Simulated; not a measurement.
## Geometry relaxation of CaIn₂ (part 1 of 2)

System: CaIn₂ (P6₃/mmc, 12 atoms in the cell).
Method: DFT with LDA, PAW plane waves, no spin polarisation.

The structure is a generated one, with these elements put on the sites of a known structure type; it need not be a known phase. Figures and captions count atoms from 1; the log counts them from 0 in places.

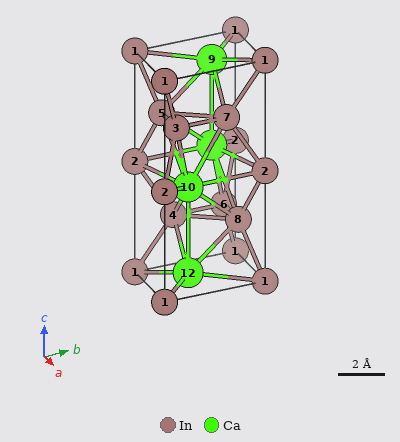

*The input geometry (ball-and-stick view of the reduced cell, seen slightly off an axis; atoms are numbered from 1 in the order of the input).*

Near neighbours in the crystal (not all of them lie inside the picture): In has 6 Ca at 3.49 to 3.56 Å and 6 In at 2.98 to 3.03 Å; Ca has 4 Ca at 3.62 to 3.85 Å and 12 In at 3.49 to 3.56 Å.

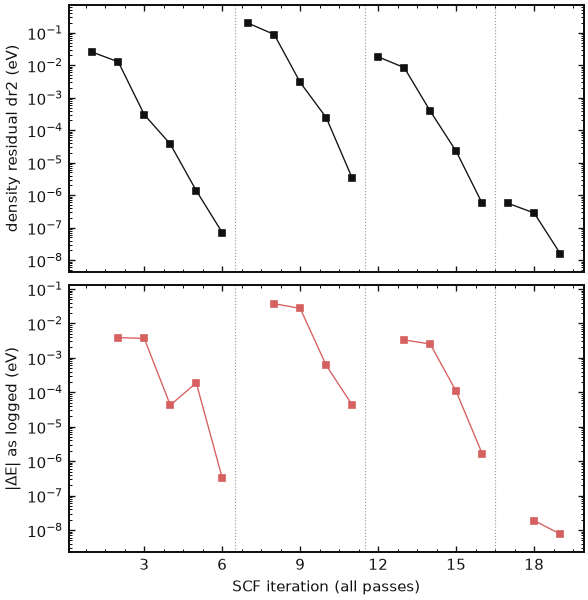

*Convergence of the self-consistent field: density residual dr2 and size of the energy change against the SCF iteration. The dotted lines part the SCF passes of the relaxation: geometry steps, rejected trials and re-solves on a re-selected basis.*

The passes take 6, 5, 5 and 3 iterations.

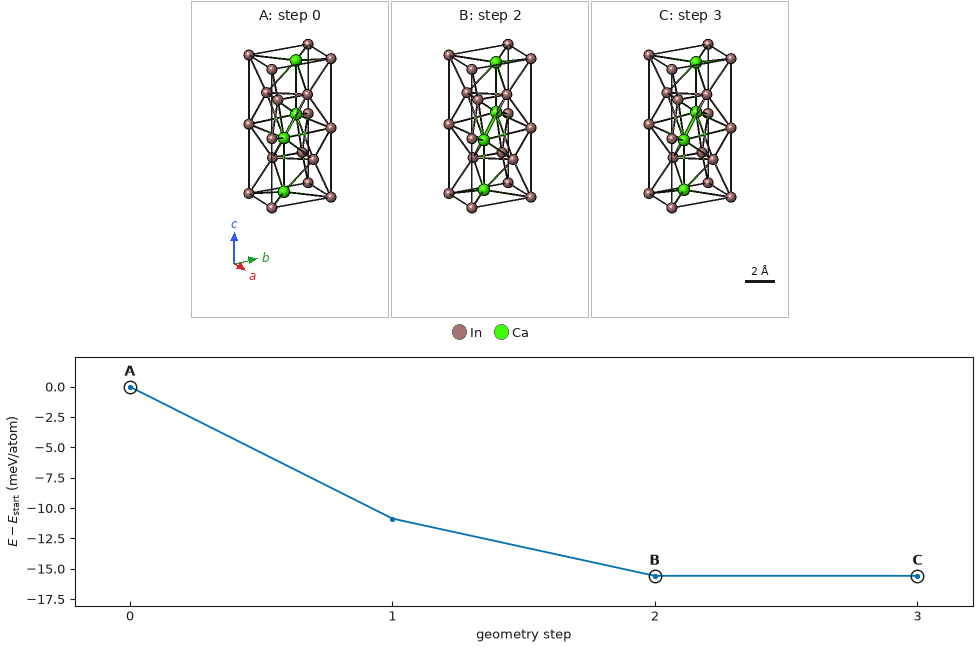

*Frames of the relaxation (ball-and-stick view of the reduced cell, seen slightly off an axis) above the curves, on which the letters mark them (the first geometry is step 0 here and step 1 in the log).*

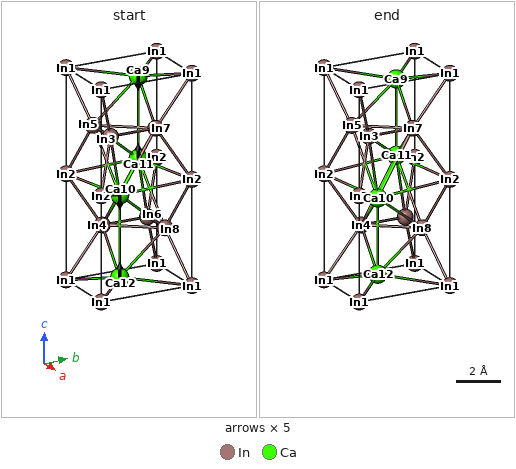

*Before (left) and after (right) the relaxation, at one scale (ball-and-stick view of the reduced cell, seen slightly off an axis). The black arrows give the displacements, magnified 5 times.*

The largest moves, 0.14 Å, are those of Ca9, Ca10, Ca11 and Ca12. By element the largest moves are Ca 0.14 Å, In 0.05 Å. The cell stays as it was. Among the contacts that change: Ca10–Ca12 3.853 → 3.570 Å, In3–Ca10 3.493 → 3.594 Å, Ca10–Ca11 3.625 → 3.722 Å, In3–In5 2.994 → 3.076 Å. The space group stays P6_3/mmc (No. 194). After 3 geometry steps the energy has fallen by 15.6 meV per atom. The largest force component goes from 0.56 to 0.02 eV/Å. (Atoms are counted from 1 in the order of the input.)

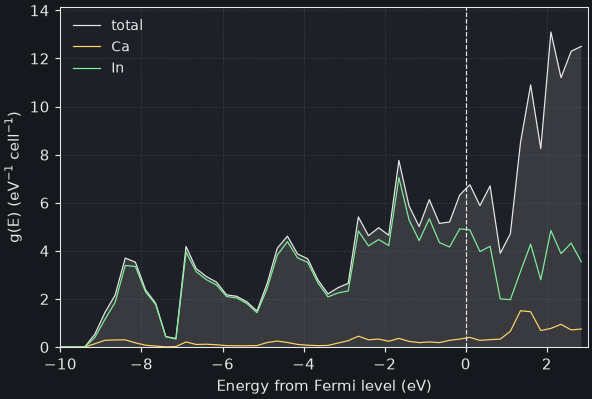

*Density of states (projected on Löwdin-orthogonalised atomic shells), with energies from the Fermi level.*

There are states at the Fermi level: a metal at this level of theory.

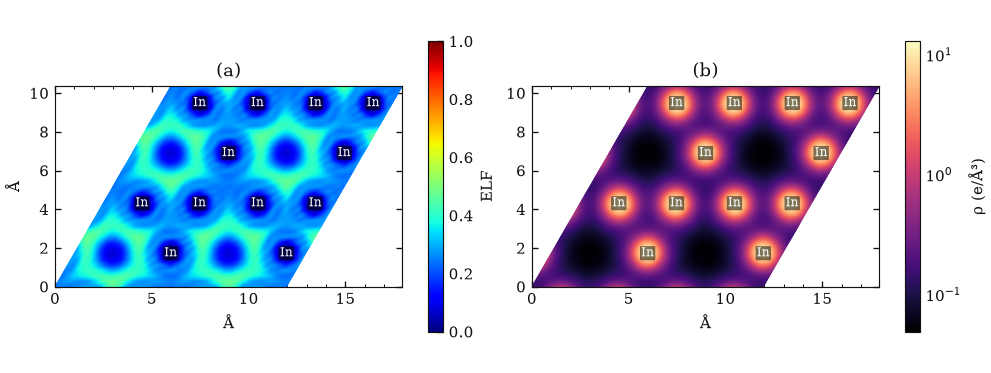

*(a) electron localisation function; (b) valence pseudo-density on the plane of lattice vectors 1 and 2 of the input at fractional height 0.250 along vector 3, 2 × 2 cells, interpolated from points about 0.3 Å apart.*

The plane passes within 0.2 Å of In sites. The density in this plane falls to 0.049 e/Å³ at its lowest. The fields are smooth PAW fields, not the true ones close to the nuclei.

These pictures come from the run below.

### The input
```yaml
crystal:
  lattice:
    - [2.988161, 5.175644, 0.0]
    - [-2.988161, 5.175644, 0.0]
    - [0.0, 0.0, 9.930851]
  atoms:
    - { symbol: In, position: [0.0, 0.0, 0.0] }
    - { symbol: In, position: [0.0, 0.0, 0.5] }
    - { symbol: In, position: [0.833, 0.833, 0.25] }
    - { symbol: In, position: [0.167, 0.666, 0.75] }
    - { symbol: In, position: [0.334, 0.833, 0.25] }
    - { symbol: In, position: [0.167, 0.167, 0.75] }
    - { symbol: In, position: [0.833, 0.334, 0.25] }
    - { symbol: In, position: [0.666, 0.167, 0.75] }
    - { symbol: Ca, position: [0.3333, 0.3334, 0.056] }
    - { symbol: Ca, position: [0.6666, 0.6667, 0.556] }
    - { symbol: Ca, position: [0.3333, 0.3334, 0.444] }
    - { symbol: Ca, position: [0.6667, 0.6667, 0.944] }
  symmetry: { tolerance: 0.0003 }
kpoints:
  mp_grid: { grid: [7, 7, 4], shift: [0, 0, 0] }
magnetization:
  spin_polarized: false
scf:
  occupations: { method: fermi_dirac, width: 0.1109 }
  lower_state_search: "off"
hamiltonian:
  pseudopotentials: { kind: paw }
  xc: lda
basis:
  ecutwfc: 420
  fft_grid_basis: typed
relax:
  max_steps: 60
  f_tol: 0.03
output:
  forces: true
  stress: true
  eigenvalues: true
  bader: true
  populations: true
  elf: true
  write_potential: true
  volumetric_format: npy
  dos:
    e_range: [-12, 8]
    de: 0.05
    projected: { site_lists: { Ca: [Ca], In: [In] } }
checkpoint:
  read: saved_state
```

Command:
```bash
dft run input.yaml --threads 2 --pin off --max-ram 2560MiB --backend cpu --events-out ev --progress --plain --runs-dir out
```

### The program's output
```
Warning: the atoms were moved onto the symmetric positions of the space group found under crystal.symmetry.tolerance 3.0e-4 (fractional; no operation is sought that the atoms, as they stand in a round, miss by more than twice it, and no atom is moved by as much as it), and the run uses the moved positions. Before a round's move an operation carried an atom to 5.98e-4 Å from where it should land, the largest such distance. Atom 8 (counting from 0) moved farthest, by 3.45e-4 Å; the longest move in fractions of the cell, of whichever atom, is 0.24 of the tolerance, in 1 round. To run the atoms as typed, lower crystal.symmetry.tolerance until the operations that they miss are no longer found, or set crystal.symmetry.detect: false (a key that needs symmetry detection or time reversal refuses this as the deck is read). The positions used, in the order of the run's atom list: position: [-2.1587481693723098e-17, 1.7089736743802764e-17, 0.0]; position: [-2.1587481693723098e-17, 1.7089736743802764e-17, 0.5]; position: [0.833, 0.833, 0.25]; position: [0.16699999999999998, 0.6659999999999999, 0.75]; position: [0.334, 0.833, 0.25]; position: [0.16699999999999998, 0.16700000000000004, 0.75]; position: [0.833, 0.3340000000000001, 0.25]; position: [0.6659999999999999, 0.16700000000000004, 0.75]; position: [0.3333333333333333, 0.33333333333333337, 0.056]; position: [0.6666666666666666, 0.6666666666666666, 0.556]; position: [0.3333333333333333, 0.33333333333333337, 0.444]; position: [0.6666666666666666, 0.6666666666666666, 0.944]; The lattice was moved too: crystal.lattice misses the space group found at crystal.symmetry.tolerance 3.0e-4 in a digit that the deck types, which is why this is a warning: making the lattice exact moves one of its numbers by a whole unit of that number's last typed decimal, or more. The operation that it misses by the most changes a squared length by the fraction 8.95e-7. The run uses the lattice that is a stretch of the typed one, with no rotation, onto the one that keeps every operation to a double's rounding (on a very oblique basis the stretch itself rounds by more); the deck's lattice vector that moved farthest moved by 1.54e-6 Å. To run the lattice as typed, set crystal.symmetry.tolerance under 8.94e-7, the least fraction by which an operation that the lattice misses changes a squared length (the same key also sets how far an atom may lie from its image, so lowering it can lose operations that the atoms keep only within it), or set crystal.symmetry.detect: false, as for the atoms. crystal.lattice made exact, in Å and degrees: [[2.9881602283149356, 5.175645336598084, 0.0], [-2.9881602283149356, 5.175645336598084, 0.0], [0.0, 0.0, 9.930851]]. Pasted over the deck's crystal.lattice, beside positions in fractional coordinates, it runs the same cell (given as lengths and angles, that cell in the form's own orientation, a rigid turn of the misfit's size from the one run here, for which a checkpoint.post_process_only pass over this run's state can be refused: where this run relaxes nothing, give such a pass this deck's own crystal.lattice, as typed; behind a relaxation, as crystal.lattice, the state's own cell, identity.cell in its checkpoint.json), and a matrix so pasted ends this notice, except on a very skew basis of the lattice, where the rounding of the pasted numbers themselves can read as a misfit: the cell is then moved again, and that move is told again. The lattice as run is in this notice's lattice.as_run_ang field (Run.prep()["deck_notices"] in Python, the deck_notice line of an events file, deck_notices of dft run --dry-run=json, or deck_notices in record.json in the deck's checkpoint.write directory).
Warning: output.stress: scf.convergence.dr2_threshold = 1e-7 eV (the SCF's general default) is looser than the 1.2e-9 eV advised for a printed stress (1e-10 eV for each atom of the cell: 12). What an SCF threshold leaves in a stress goes as its square root, and in the free energy as the threshold itself, and one threshold admits the most on a small cell: of the crystals measured, under no hybrid functional and no lock of the moments, on runs that ended without the residual-converged pass, on stresses that held no estimate of that error, the worst erred by over 100 MPa in a component at 1e-7 eV an atom and by under 5 at 1e-10. Every solve of this run answers to scf.convergence.dr2_threshold, and the tensor of one is reported: a single SCF on the reported geometry and on this run's grids (its basis.xc_grid and basis.ecutrho_ratio typed), with scf.convergence.dr2_threshold at 1.2e-9 eV or tighter, prints it and tightens no other solve. Else set scf.convergence.dr2_threshold to 1.2e-9 eV or tighter. The threshold is an SCF's pass mark: one that does not reach it within its budget of iterations ends unconverged, or closes short of it on a stop that the run arms, and scf.convergence.dr2_threshold's page says what that costs each kind of run
Engine: dft, x86_64-unknown-linux-gnu
Pseudopotentials: kind: paw
Pseudopotential: In, paw, valence charge 13, recommended cutoff 420 eV (normal), In.paw
Pseudopotential: Ca, paw, valence charge 10, recommended cutoff 420 eV (normal), Ca.paw
Functional definition: SPW92
  exchange = slater_x
  correlation = pw_c
Crystal: 12 atoms, lattice volume = 307.174 Å³
Basis set: ecut = 420 eV, 5997 PW (Γ)
Bands: 87, of which v1, the nominal top of the filled ones, is band 72 counted from 1 (71 counted from 0)
Symmetry: 24 space group operations
Space group: P63/mmc (ITA 194), of the structure as read, at distance tolerance 2.0e-3 Å
k-points: 24 of 196
Non-local potential: In, projectors of the file, l = 0: 2, l = 1: 2, l = 2: 2, l = 3: 2
Non-local potential: Ca, projectors of the file, l = 0: 3, l = 1: 2, l = 2: 2
PAW form: soft (Blöchl's): semilocal exchange-correlation on the pseudo side does not see the compensation charge
PAW frozen core: In, regenerated for the run's functional, and the local potential with it (the file was generated under x = pbe(κ = 0.804, μ = 0.2195149727645171), c = pbe(β = 0.06672455060314922))
PAW frozen core: Ca, regenerated for the run's functional, and the local potential with it (the file was generated under x = pbe(κ = 0.804, μ = 0.2195149727645171), c = pbe(β = 0.06672455060314922))
PAW one-centre angular grid: In, 590 points (default); XC on 64 Gauss nodes
PAW one-centre angular grid: Ca, 110 points (default); XC on 64 Gauss nodes
Initial density: read from a saved state, or passed on in memory by an earlier SCF of this step, an earlier step, the calling program or the single point that the run made first
Initial wavefunctions: pseudopotential atomic-orbital guess
Functional: x = slater, c = lda
iter 1 solved again at ethr=1.72e-5 eV; its pass at ethr=3.10e-3 eV (dr2=2.48e-2 eV) is discarded
SCF iter   1: F=—  HF=-50752.923696 eV  |F-HF|=—  |Δ(HF+E_count)|=         —  Δρ=1.30e-3  dr2=2.54e-2  ethr=1.72e-5  ⟨swp⟩=2.0  Hψ=12289  notcnv=0
preconditioner: auto → Kerker (q_TF=auto, 2.405 Å⁻¹)  [metal: Δε(μ)=0.046 eV  Ē_g=15.249 eV  σ=0.111 eV  W_gap=0.10  n_scr=66 (ndim 8)  ℏωp=24.7 eV  f_vac=0.000  D(μ)=7.00/eV (n_scr^D=36)]
SCF iter   2: F=—  HF=-50752.919825 eV  |F-HF|=—  |Δ(HF+E_count)|=   3.87e-3  Δρ=9.01e-4  dr2=1.27e-2  ethr=1.72e-5  ⟨swp⟩=1.0  Hψ=2088  notcnv=0
SCF iter   3: F=—  HF=-50752.916160 eV  |F-HF|=—  |Δ(HF+E_count)|=   3.67e-3  Δρ=1.73e-4  dr2=3.01e-4  ethr=8.80e-6  ⟨swp⟩=2.0  Hψ=2462  notcnv=0
SCF iter   4: F=—  HF=-50752.916118 eV  |F-HF|=—  |Δ(HF+E_count)|=   4.23e-5  Δρ=7.23e-5  dr2=3.76e-5  ethr=2.09e-7  ⟨swp⟩=2.1  Hψ=2593  notcnv=0
SCF iter   5: F=—  HF=-50752.916305 eV  |F-HF|=—  |Δ(HF+E_count)|=   1.88e-4  Δρ=1.42e-5  dr2=1.38e-6  ethr=2.61e-8  ⟨swp⟩=2.4  Hψ=3491  notcnv=0
SCF iter   6: F=-50752.916305 eV  HF=-50752.916305 eV  |F-HF|=2.46e-8  |Δ(HF+E_count)|=   3.23e-7  Δρ=4.04e-6  dr2=7.05e-8  ethr=6.94e-11  ⟨swp⟩=10.0  Hψ=16050  notcnv=0
SCF 1 converged in 6 iterations: F = -50752.916305 eV  dr2 = 7.05e-8
  greatest PAW one-centre occupation: 0.996 electrons in one spin orbital (limit 2), on the Ca atom at site 11 (counted from 0), in its partial waves of l = 0
relax step   1: F+E_penalty+E_count = -50752.91630492 eV  Δ(F+E_penalty+E_count) = +0.000e0 eV  max|allowed force component| = 5.613e-1 eV/Å  Δτ_max = 0.0000 Å  (6 SCF iters, accepted)
Initial density: handed on by an earlier stage of this run
Initial wavefunctions: those handed on with the density
iter 1 solved again at ethr=1.33e-4 eV; its pass at ethr=3.10e-3 eV (dr2=1.91e-1 eV) is discarded
SCF iter   1: F=—  HF=-50753.111820 eV  |F-HF|=—  |Δ(HF+E_count)|=         —  Δρ=5.34e-3  dr2=1.97e-1  ethr=1.33e-4  ⟨swp⟩=1.0  Hψ=8095  notcnv=0
preconditioner: auto → Kerker (q_TF=auto, 2.405 Å⁻¹)  [metal: Δε(μ)=0.027 eV  Ē_g=15.248 eV  σ=0.111 eV  W_gap=0.06  n_scr=66 (ndim 8)  ℏωp=24.7 eV  f_vac=0.000  D(μ)=6.24/eV (n_scr^D=36)]
SCF iter   2: F=—  HF=-50753.074486 eV  |F-HF|=—  |Δ(HF+E_count)|=   3.73e-2  Δρ=3.24e-3  dr2=8.83e-2  ethr=1.33e-4  ⟨swp⟩=1.0  Hψ=2088  notcnv=0
SCF iter   3: F=—  HF=-50753.047261 eV  |F-HF|=—  |Δ(HF+E_count)|=   2.72e-2  Δρ=5.73e-4  dr2=2.95e-3  ethr=6.13e-5  ⟨swp⟩=2.0  Hψ=3758  notcnv=0
SCF iter   4: F=—  HF=-50753.046660 eV  |F-HF|=—  |Δ(HF+E_count)|=   6.02e-4  Δρ=2.17e-4  dr2=2.44e-4  ethr=2.05e-6  ⟨swp⟩=2.0  Hψ=2464  notcnv=0
SCF iter   5: F=-50753.046617 eV  HF=-50753.046617 eV  |F-HF|=7.80e-8  |Δ(HF+E_count)|=   4.29e-5  Δρ=3.27e-5  dr2=3.33e-6  ethr=1.37e-8  ⟨swp⟩=13.3  Hψ=17868  notcnv=0
SCF 2 converged in 5 iterations: F = -50753.046617 eV  dr2 = 3.33e-6
relax step   2: F+E_penalty+E_count = -50753.04661691 eV  Δ(F+E_penalty+E_count) = -1.303e-1 eV  max|allowed force component| = 4.981e-1 eV/Å  Δτ_max = 0.1131 Å  (5 SCF iters, dr2 threshold 1.97e-5 eV, accepted)
```

The run behind this (12 atoms in its input) took 3.9 min on 2 threads of AMD EPYC 7571, with a peak memory of 0.97 GiB. The host was shared, and the program was a development build.
